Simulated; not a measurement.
```yaml
crystal:
  lattice:
    - [0.00000, -2.81089, -2.81089]
    - [0.00000, 2.81089, -2.81089]
    - [5.54364, 0.00000, 0.00000]
  atoms:
    - { symbol: Ge, position: [0.50000, 0.50000, 0.50000] }
    - { symbol: Ge, position: [0.00000, 0.00000, 0.00000] }
    - { symbol: Se, position: [0.50000, 0.50000, 0.00000] }
    - { symbol: Se, position: [0.00000, 0.00000, 0.50000] }
```

Space group I4/mmm; started from the rocksalt prototype, which need not be the ambient phase; changed on purpose from its base cell (uniaxial x strain -1.4%); computed pressure about 2 GPa in this cell.

These are results of DFT, PBE, plane waves, PAW, not measurements.

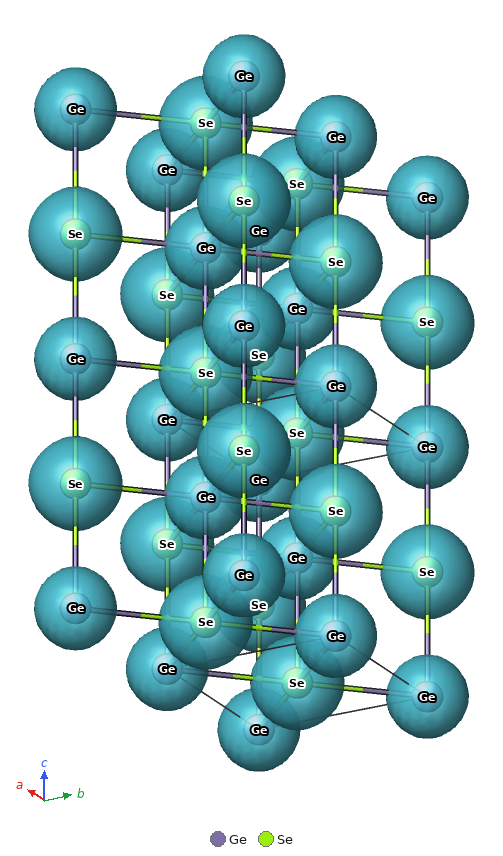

GeSe. Isosurface of the valence charge density (pseudo) at 0.6 e/Å³ (cyan), seen at an oblique angle. Sticks mark near contacts.

In a PAW calculation such maps are meaningful between the atoms, not at the nuclei.

Question: How is the density connected at this value?

Answer: At this value the density breaks into separate islands; it holds about 75 % of the electrons treated as valence (semicore included). It bridges none of the near contacts. It is pinched off along the sampled Ge–Se (2.77 Å) contacts. On the grid the lowest density along these lines, outside the cores, is 0.29 e/Å³ (Ge–Se, 2.77 Å).

Cost: the PBE single point behind this (2 atoms in its input) needed 2.6 s of wall time on 4 threads (processor not recorded). The command was `dft run input.yaml --threads 4 --pin off --max-ram 3686MiB --backend cpu --events-out ev --progress --plain --runs-dir out`. The program was a development build.
